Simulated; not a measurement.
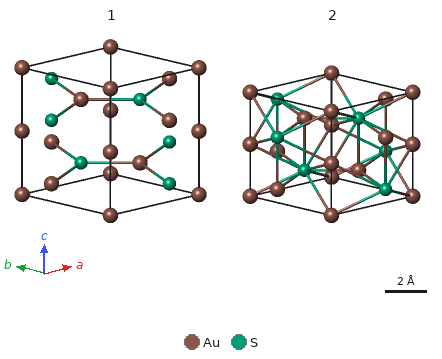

Two geometries of solid Au$_{2}$S (built on the Cs2Pt-194 type type), drawn at one scale. One is the start of a relaxation, the other its converged end. A ball-and-stick model of the cell of the calculation, seen from a free direction.

Method: DFT, PBEsol, plane waves, PAW. Settings: plane-wave cutoff 420 eV; k-point mesh 6 × 6 × 4; occupations fermi dirac; smearing width 0.03 eV; no spin polarisation; cell and atoms relaxed; force threshold 0.01 eV/Å; at most 120 steps.

> Which of the two is the end point?

Structure 2 is the relaxed one. The atoms keep their places relative to the cell (all moves are under 0.005 Å). Cell: a = b 4.994 → 4.584 Å (−8.2 %), c 6.792 → 5.572 Å (−18.0 %). Volume −30.9 %. Among the contacts that change: Au–S 3.396 → 2.786 Å, Au–S 3.346 → 2.991 Å, Au–S 2.883 → 2.647 Å. New near contacts form: Au–S (3.40 → 2.79 Å). The space group stays P6_3/mmc (No. 194). After 9 accepted moves (10 points after the start) the energy has fallen by 610 meV per atom. All forces vanish by symmetry, so only the cell relaxes. The pressure goes from −17.58 to −0.02 GPa. At 1 point the geometry stayed and the basis and grid were re-selected for the new cell (energy shift of 0.8 meV per atom at most each time).

Cost: the PBEsol relaxation behind this (6 atoms in its input) took 29 s of wall time on 2 threads of Intel Xeon Platinum 8488C (Sapphire Rapids), with a peak memory of 0.53 GiB. The command was `dft run input.yaml --threads 2 --pin off --max-ram 2211MiB --backend cpu --events-out ev --progress --plain --runs-dir out`. The host was shared, and the program was a development build.
